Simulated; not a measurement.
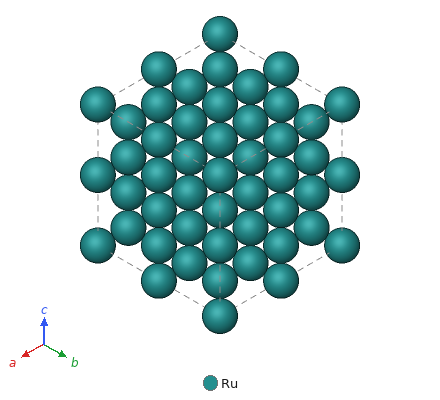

The structure, seen along [111]; the drawing may span several cells.

Structure (in its standard cell), the input geometry of an electronic-structure calculation (not necessarily at equilibrium); the starting structure was generated, so it need not be a known form of this composition:

```
Ru
1.0
     3.78560    0.00000    0.00000
     0.00000    3.78560    0.00000
     0.00000    0.00000    3.78560
Ru
4
Direct
  0.00000 0.00000 0.00000
  0.00000 0.50000 0.50000
  0.50000 0.00000 0.50000
  0.50000 0.50000 0.00000
```

### Predict the [111] zone-axis pattern (200 kV, kinematic, B = 0.8 Å²).

The spots form a hexagonal net with both shortest vectors at d = 1.34 Å, 60.0° apart. They are -2 2 0 and -2 0 2. The pattern has symmetry 6mm. The lattice centring (F) removes all reflections that break h + k = 2n, h + l = 2n.

Strongest reflections with d > 0.80 Å, one of each family (|F|² from tabulated Gaussian fits of the electron scattering factors, times a small damping for the curvature of the Ewald sphere):

| hkl | d (Å) | I (strongest = 100) |
| --- | --- | --- |
| 2 0 -2 | 1.338 | 100 |

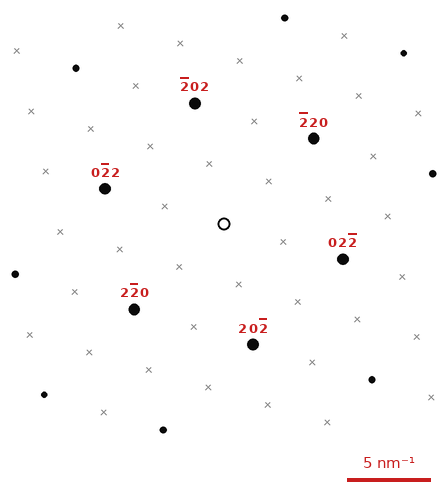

Calculated pattern, seen from the source side with [111] pointing towards the source; crosses mark the places of extinct reflections.

Timing: the run behind this took 5.8 s on 2 threads of Intel Xeon 6975P-C (Granite Rapids), with a peak memory of 0.44 GiB. Command: `dft run input.yaml --threads 2 --pin off --max-ram 6144MiB --backend cpu --events-out ev --progress --plain --runs-dir out`. The host was shared, and the program was a development build.
